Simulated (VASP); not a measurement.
## Run report: Si, band-structure run

The run: band-structure run of Si (P6/mmm, 2 atoms in the cell). Method and program: Kohn-Sham DFT of a periodic cell, MS2, VASP PAW PBE potentials, recommended, no spin polarisation (VASP 6.6.1).

The structure was built on a prototype by a generator; it need not be a known phase.

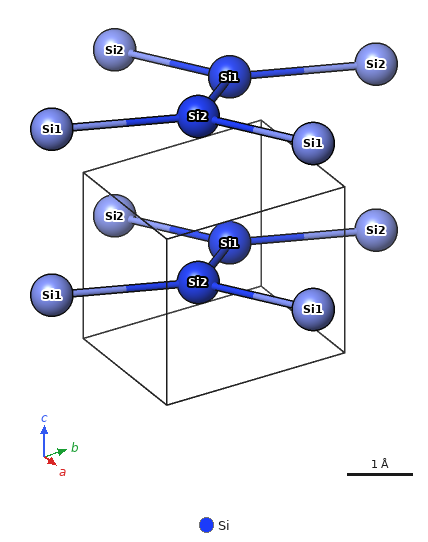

The input geometry (ball-and-stick view of the cell of the calculation, repeated 1 × 1 × 2, seen slightly off an axis; neighbours outside the cell are drawn fainter; atoms are numbered from 1 in the order of the input). Near neighbours in the crystal (not all of them lie inside the picture): Si has 3 Si at 2.38 Å.

## INCAR
```
  PREC = Accurate
  ENCUT = 520
  EDIFF = 1E-7
  ISMEAR = -1
  SIGMA = 0.05
  LREAL = False
  LASPH = True
  NELM = 60
  ALGO = Normal
  ISIF = 2
  LWAVE = False
  LCHARG = False
  METAGGA = MS2
  LMIXTAU = True
```

## KPOINTS
```
regular mesh
0
Gamma
  8 8 10
```

## KPOINTS_OPT
```
path GMKGALHA,LM,KH
15
line-mode
reciprocal
 0.0000000000  0.0000000000  0.0000000000  G
 0.5000000000  0.0000000000  0.0000000000  M

 0.5000000000  0.0000000000  0.0000000000  M
 0.3333333333  0.3333333333  0.0000000000  K

 0.3333333333  0.3333333333  0.0000000000  K
 0.0000000000  0.0000000000  0.0000000000  G

 0.0000000000  0.0000000000  0.0000000000  G
 0.0000000000  0.0000000000  0.5000000000  A

 0.0000000000  0.0000000000  0.5000000000  A
 0.5000000000  0.0000000000  0.5000000000  L

 0.5000000000  0.0000000000  0.5000000000  L
 0.3333333333  0.3333333333  0.5000000000  H

 0.3333333333  0.3333333333  0.5000000000  H
 0.0000000000  0.0000000000  0.5000000000  A

 0.5000000000  0.0000000000  0.5000000000  L
 0.5000000000  0.0000000000  0.0000000000  M

 0.3333333333  0.3333333333  0.0000000000  K
 0.3333333333  0.3333333333  0.5000000000  H
```

## POSCAR
```
Si
1.0
    4.1209500000      0.0000000000      0.0000000000
   -2.0604700000      3.5688500000      0.0000000000
    0.0000000000      0.0000000000      2.6547900000
Si
2
Direct
    0.3333300000      0.6666700000      0.5000000000
    0.6666700000      0.3333300000      0.5000000000
```

Run on 1 thread of Intel Xeon @ 2.50GHz (Skylake/Cascade Lake), 192 GiB of memory available, shared host.

Launched with:
```bash
cat potpaw_PBE.64/Si/POTCAR > POTCAR
mpirun -np 1 vasp_std > vasp.out
```

## OSZICAR
```
N       E                     dE             d eps       ncg     rms          rms(c)
DAV:   1    -0.910372901734E+01   -0.91037E+01   -0.31167E+03  2016   0.739E+02
DAV:   2    -0.256326297088E+02   -0.16529E+02   -0.15756E+02  2904   0.789E+01
DAV:   3    -0.258102998184E+02   -0.17767E+00   -0.17730E+00  2544   0.106E+01
DAV:   4    -0.258107436433E+02   -0.44382E-03   -0.44381E-03  3056   0.565E-01
DAV:   5    -0.258107442091E+02   -0.56578E-06   -0.56565E-06  2600   0.133E-02    0.762E+00
DAV:   6    -0.182854952552E+02    0.75252E+01   -0.27706E+00  2072   0.133E+01    0.374E+00
DAV:   7    -0.183641588750E+02   -0.78664E-01   -0.19277E-01  2376   0.459E+00    0.175E+00
DAV:   8    -0.184096495516E+02   -0.45491E-01   -0.11143E-01  2120   0.448E+00    0.158E-01
DAV:   9    -0.184077414681E+02    0.19081E-02   -0.36282E-02  2064   0.268E+00    0.132E-01
DAV:  10    -0.184152772008E+02   -0.75357E-02   -0.87356E-03  2272   0.133E+00    0.421E-02
DAV:  11    -0.184160421902E+02   -0.76499E-03   -0.27368E-03  2336   0.677E-01    0.218E-02
DAV:  12    -0.184161913552E+02   -0.14916E-03   -0.17690E-04  2360   0.186E-01    0.993E-03
DAV:  13    -0.184161886229E+02    0.27322E-05   -0.44840E-05  2408   0.112E-01    0.691E-03
DAV:  14    -0.184162030175E+02   -0.14395E-04   -0.23223E-05  2408   0.835E-02    0.328E-03
DAV:  15    -0.184162023258E+02    0.69169E-06   -0.25903E-06  2448   0.282E-02    0.211E-03
DAV:  16    -0.184162022369E+02    0.88838E-07   -0.29934E-07  2480   0.951E-03
   1 F= -.18416202E+02 E0= -.18413021E+02  d E =-.636227E-02
       N       E                     dE             ncg
DAV:   1     0.344974263565E+04   -0.26366E+05     2016
DAV:   2     0.105095808167E+04   -0.23988E+04     2992
DAV:   3     0.101762660388E+04   -0.33331E+02     2832
DAV:   4     0.101749368941E+04   -0.13291E+00     3024
DAV:   5     0.101749322572E+04   -0.46369E-03     2808
DAV:   6     0.101749321998E+04   -0.57390E-05     3016
DAV:   7     0.101749321993E+04   -0.47973E-07     2912
       N       E                     dE             ncg
DAV:   1     0.304906669619E+05   -0.27942E+04      144
DAV:   2     0.303419426199E+05   -0.14872E+03      216
DAV:   3     0.303403527153E+05   -0.15899E+01      168
DAV:   4     0.303403437521E+05   -0.89632E-02      224
DAV:   5     0.303403436957E+05   -0.56354E-04      192
DAV:   6     0.303403436956E+05   -0.11094E-06      216
DAV:   7     0.303403436956E+05   -0.18917E-09      240
```

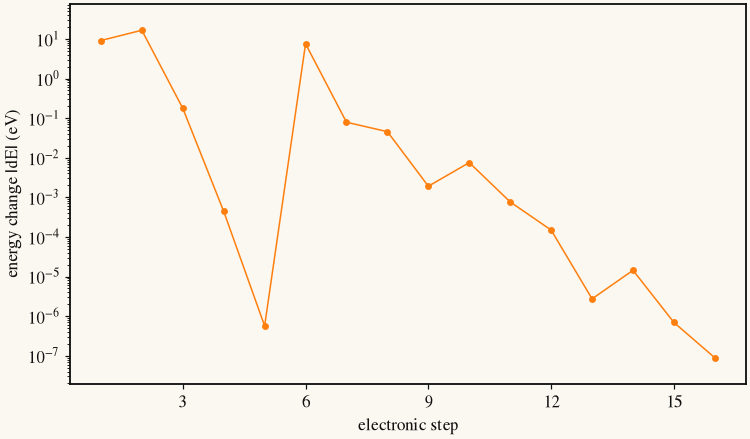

Convergence of the self-consistent field: energy change |dE| against the electronic step. It takes 16 electronic steps. The density is held fixed in the first few steps, and dE rises again when its update begins.

## Parts of OUTCAR
```
PREC = Accurate
   ENCUT = 520
   EDIFF = 1E-7
   ISMEAR = -1
   LREAL = False
   LASPH = True
   NELM = 60
   ISIF = 2
   METAGGA = MS2

 ion  position               nearest neighbor table
   1  0.333  0.667  0.500-   2 2.38   2 2.38   2 2.38
   2  0.667  0.333  0.500-   1 2.38   1 2.38   1 2.38

  LATTYP: Found a hexagonal cell.
 ALAT       =     4.1209500000
 C/A-ratio  =     0.6442179595

  Lattice vectors:

 A1 = (   4.1209500000,   0.0000000000,   0.0000000000)
 A2 = (  -2.0604700000,   3.5688500000,   0.0000000000)
 A3 = (   0.0000000000,   0.0000000000,   2.6547900000)

Analysis of symmetry for initial positions (statically):
=====================================================================
 Subroutine PRICEL returns:
 Original cell was already a primitive cell.

 Routine SETGRP: Setting up the symmetry group for a
 hexagonal supercell.

 Subroutine GETGRP returns: Found  8 space group operations
 (whereof  8 operations were pure point group operations)
 out of a pool of 24 trial point group operations.

The static configuration has the point symmetry D_2h.

Analysis of symmetry for dynamics (positions and initial velocities):
=====================================================================
 Subroutine PRICEL returns:
 Original cell was already a primitive cell.

 Routine SETGRP: Setting up the symmetry group for a
 hexagonal supercell.

 Subroutine GETGRP returns: Found  8 space group operations
 (whereof  8 operations were pure point group operations)
 out of a pool of 24 trial point group operations.

The dynamic configuration has the point symmetry D_2h.

 Subroutine INISYM returns: Found  8 space group operations
 (whereof  8 operations are pure point group operations),
 and found     1 'primitive' translations

----------------------------------------------------------------------------------------

                                     Primitive cell

  volume of cell :      39.0441

  direct lattice vectors                    reciprocal lattice vectors
     4.120950000  0.000000000  0.000000000     0.242662493  0.140100813  0.000000000
    -2.060470000  3.568850000  0.000000000     0.000000000  0.280202306  0.000000000
     0.000000000  0.000000000  2.654790000     0.000000000  0.000000000  0.376677628

  length of vectors
     4.120950000  4.120949762  2.654790000     0.280202290  0.280202306  0.376677628

  position of ions in fractional coordinates (direct lattice)
     0.333330000  0.666670000  0.500000000
     0.666670000  0.333330000  0.500000000

  ion indices of the primitive-cell ions
   primitive index   ion index
                 1           1
                 2           2

----------------------------------------------------------------------------------------

 KPOINTS: regular mesh

Automatic generation of k-mesh.
 Grid dimensions read from file:
 generate k-points for:    8    8   10

 Generating k-lattice:

  Cartesian coordinates                     Fractional coordinates (reciprocal lattice)
     0.030332812  0.017512602  0.000000000     0.125000000  0.000000000  0.000000000
     0.000000000  0.035025288  0.000000000     0.000000000  0.125000000  0.000000000
     0.000000000  0.000000000  0.037667763     0.000000000  0.000000000  0.100000000

  Length of vectors
     0.035025286  0.035025288  0.037667763

  Shift w.r.t. Gamma in fractional coordinates (k-lattice)
     0.000000000  0.000000000  0.000000000

 Subroutine IBZKPT returns following result:
 ===========================================

 Found    126 irreducible k-points:

 Following reciprocal coordinates:
            Coordinates               Weight
  0.000000  0.000000  0.000000      1.000000
  0.125000  0.000000  0.000000      4.000000
 -0.125000  0.125000  0.000000      2.000000
  0.250000  0.000000  0.000000      4.000000
 -0.250000  0.250000  0.000000      2.000000
  0.375000  0.000000  0.000000      4.000000
 -0.375000  0.375000  0.000000      2.000000
  0.500000  0.000000  0.000000      2.000000
  0.500000  0.500000  0.000000      1.000000
  0.125000  0.125000  0.000000      2.000000
 -0.125000  0.250000  0.000000      4.000000
  0.250000  0.125000  0.000000      4.000000
 -0.125000  0.375000  0.000000      4.000000
 -0.375000  0.250000  0.000000      4.000000
  0.375000  0.125000  0.000000      4.000000
 -0.125000  0.500000  0.000000      4.000000
  0.500000  0.375000  0.000000      4.000000
  0.250000  0.250000  0.000000      2.000000
 -0.250000  0.500000  0.000000      4.000000
  0.375000  0.250000  0.000000      4.000000
  0.375000  0.375000  0.000000      2.000000
  0.000000  0.000000  0.100000      2.000000
  0.125000  0.000000  0.100000      8.000000
 -0.125000  0.125000  0.100000      4.000000
 [... further k-points ...]
   k-points           NKPTS =    126   k-points in BZ     NKDIM =    126   number of bands    NBANDS=      8
   number of dos      NEDOS =    301   number of ions     NIONS =      2
   total plane-waves  NPLWV =  20480
   dimension x,y,z NGX =    32 NGY =   32 NGZ =   20
   dimension x,y,z NGXF=    64 NGYF=   64 NGZF=   40
   ions per type =               2
   NGX,Y,Z   is equivalent  to a cutoff of  12.91, 12.91, 12.52 a.u.
   NGXF,Y,Z  is equivalent  to a cutoff of  25.82, 25.82, 25.05 a.u.
 SYSTEM =  unknown system
   PREC   = accura    normal or accurate (medium, high low for compatibility)
   ISTART =      0    job   : 0-new  1-cont  2-samecut
   ICHARG =      2    charge: 1-file 2-atom 10-const
   ISPIN  =      1    spin polarized calculation?
   LNONCOLLINEAR =      F non collinear calculations
   LSORBIT =      F    spin-orbit coupling
   LASPH  =      T    aspherical Exc in radial PAW
   ENCUT  =  520.0 eV  38.22 Ry    6.18 a.u.   7.66  7.66  4.94*2*pi/ulx,y,z
   NELM   =     60;   NELMIN=  2; NELMDL= -5     # of ELM steps
   EDIFF  = 0.1E-06   stopping-criterion for ELM
   LREAL  =      F    real-space projection
   EDIFFG = 0.1E-05   stopping-criterion for IOM
   NSW    =      0    number of steps for IOM
   IBRION =     -1    ionic relax: 0-MD 1-quasi-New 2-CG
   NFREE  =      0    steps in history (QN), initial steepest desc. (CG)
   ISIF   =      2    stress and relaxation
   ISYM   =      2    0-nonsym 1-usesym 2-fastsym
   POTIM  = 0.5000    time-step for ionic-motion
   TEBEG  =    0.0;   TEEND  =   0.0 temperature during run
   PSTRESS=    0.0 pullay stress
   NELECT =       8.0000    total number of electrons
   NUPDOWN=      -1.0000    fix difference up-down
   EMIN   =  10.00;   EMAX   =-10.00  energy-range for DOS
   EFERMI =   0.00;   METHOD = LEGACY
   ISMEAR =    -1;   SIGMA  =   0.05  broadening in eV -4-tet -1-fermi 0-gaus
   EFERMI_NEDOS =   21; number of points for ismear=-14 and -15
   IALGO  =     38    algorithm
   IMIX   =      4    mixing-type and parameters
     AMIX     =   0.40;   BMIX     =  1.00
     AMIX_MAG =   1.60;   BMIX_MAG =  1.00
  volume/ion in A,a.u.               =      19.52       131.74
  Fermi-wavevector in a.u.,A,eV,Ry     =   0.965131  1.823833 12.673523  0.931478
  Thomas-Fermi vector in A             =   2.094821
   LORBIT       =      0    0 simple, 1 ext, 2 COOP (PROOUT), +10 PAW based schemes
   METAGGA = MS2    functional components
   LHFCALC =     F    Hartree Fock is set to
   AEXX    =    0.0000 exact exchange contribution
   IVDW    =     0    specifies the selected vdW correction
   LEPSILON=     F    determine dielectric tensor
   LRPA    =     F    only Hartree local field effects (RPA)
 non-spin polarized calculation
  energy-cutoff  :      520.00
  volume of cell :       39.04
 maximum number of plane-waves:      1102
   NGX = 15   NGY = 15   NGZ =  9

 number of electron       8.0000000 magnetization

 Free energy of the ion-electron system (eV)
  ---------------------------------------------------
  ext. energy  EPLUGINS =         0.00000000
  ---------------------------------------------------
  free energy    TOTEN  =       -18.41620224 eV

  energy without entropy =      -18.40983997  energy(sigma->0) =      -18.41302110

 E-fermi :   6.2549     XC(G=0):  -9.9415     alpha+bet :-12.2858

 val. band max:        6.2372402027   @ k =  -0.1250   0.3750   0.0000
 cond. band min:       6.4044844510   @ k =  -0.3750   0.2500   0.1000
 fundamental gap:      0.1672442483
 Fermi energy:         6.2549046673

 k-point     1 :       0.0000    0.0000    0.0000
  band No.  band energies     occupation
      1      -6.5845      2.00000
      2       2.9771      2.00000
      3       2.9775      2.00000
      4       3.5514      2.00000
      5       7.6683      0.00000
      6       7.6686      0.00000
      7      11.6219      0.00000
      8      13.0859      0.00000

 k-point     2 :       0.1250    0.0000    0.0000
  band No.  band energies     occupation
      1      -6.4250      2.00000
      2       1.2820      2.00000
      3       2.7519      2.00000
      4       5.0246      2.00000
      5       7.5530      0.00000
      6       8.2316      0.00000
      7      12.4850      0.00000
      8      13.2174      0.00000

 k-point     3 :      -0.1250    0.1250    0.0000
  band No.  band energies     occupation
      1      -6.4250      2.00000
      2       1.2822      2.00000
      3       2.7517      2.00000
      4       5.0246      2.00000
      5       7.5528      0.00000
      6       8.2318      0.00000
      7      12.4850      0.00000
      8      13.2174      0.00000

 k-point     4 :       0.2500    0.0000    0.0000
  band No.  band energies     occupation
      1      -5.9576      2.00000
      2      -0.5497      2.00000
      3       2.3192      2.00000
      4       5.4286      2.00000
      5       8.6143      0.00000
      6       9.6749      0.00000
      7      13.6007      0.00000
      8      13.9801      0.00000

 k-point     5 :      -0.2500    0.2500    0.0000
  band No.  band energies     occupation
      1      -5.9576      2.00000
      2      -0.5495      2.00000
      3       2.3190      2.00000
      4       5.4284      2.00000
      5       8.6144      0.00000
      6       9.6751      0.00000
      7      13.6006      0.00000
      8      13.9801      0.00000

 [... the levels of 18 k-points are left out ...]

 k-point    24 :      -0.1250    0.1250    0.1000
  band No.  band energies     occupation
      1      -6.2212      2.00000
      2       1.4733      2.00000
      3       2.9227      2.00000
      4       5.2012      2.00000
      5       7.7225      0.00000
      6       8.4146      0.00000
      7      10.0803      0.00000
      8      13.3014      0.00000

 [... further k-points ...]

------------------------ aborting loop because EDIFF is reached ----------------------------------------

  FORCE on cell =-STRESS in cart. coord.  units (eV):
  Direction    XX          YY          ZZ          XY          YZ          ZX
  --------------------------------------------------------------------------------------
  -------------------------------------------------------------------------------------
  Total       -0.8231140     -0.8225223     -0.3124681      0.0005123      0.0000000      0.0000000
  in kB      -33.7765073    -33.7522278    -12.8221403      0.0210222      0.0000000      0.0000000
  external PRESSURE =     -26.7836251 kB  Pullay stress =       0.0000000 kB

 VOLUME and BASIS-vectors are now :
 -----------------------------------------------------------------------------
  energy-cutoff  :      520.00
  volume of cell :       39.04
      direct lattice vectors                 reciprocal lattice vectors
     4.120950000  0.000000000  0.000000000     0.242662493  0.140100813  0.000000000
    -2.060470000  3.568850000  0.000000000     0.000000000  0.280202306  0.000000000
     0.000000000  0.000000000  2.654790000     0.000000000  0.000000000  0.376677628

 POSITION                                       TOTAL-FORCE (eV/Angst)
 -----------------------------------------------------------------------------------
     -0.00002      2.37925      1.32740         0.000464     -0.000268      0.000000
      2.06050      1.18960      1.32740        -0.000464      0.000268     -0.000000
 -----------------------------------------------------------------------------------
    total drift:                                0.000000     -0.000000     -0.000000

  FREE ENERGIE OF THE ION-ELECTRON SYSTEM (eV)
  ---------------------------------------------------
  free  energy   TOTEN  =       -18.4162022369 eV

  energy  without entropy=      -18.4098399708  energy(sigma->0) =      -18.41302110
```

## CONTCAR
```
Si
   1.00000000000000
     4.1209499999999997    0.0000000000000000    0.0000000000000000
    -2.0604700000000000    3.5688499999999999    0.0000000000000000
     0.0000000000000000    0.0000000000000000    2.6547900000000002
  Si
     2
Direct
     0.3333299999999966    0.6666700000000034    0.5000000000000000
     0.6666700000000034    0.3333299999999966    0.5000000000000000

  0.00000000E+00  0.00000000E+00  0.00000000E+00
  0.00000000E+00  0.00000000E+00  0.00000000E+00
```

## Key numbers

```json
{"quantity": "outcome", "value": "converged"}
{"quantity": "space group (tolerance 0.01 Å)", "value": "P6/mmm (191)"}
{"quantity": "electrons treated", "value": "8"}
{"quantity": "free energy", "value": "−18.4162 eV"}
{"quantity": "Fermi energy of the self-consistent step", "value": "6.255 eV"}
{"quantity": "gap on the k-point mesh", "value": "none (metallic)"}
{"quantity": "gap on the band path", "value": "0.00 eV"}
{"quantity": "pressure", "value": "−2.68 GPa"}
{"quantity": "largest force (length of the vector)", "value": "0.001 eV/Å"}
{"quantity": "wall time", "value": "2.9 min"}
{"quantity": "peak memory", "value": "0.19 GiB"}
```
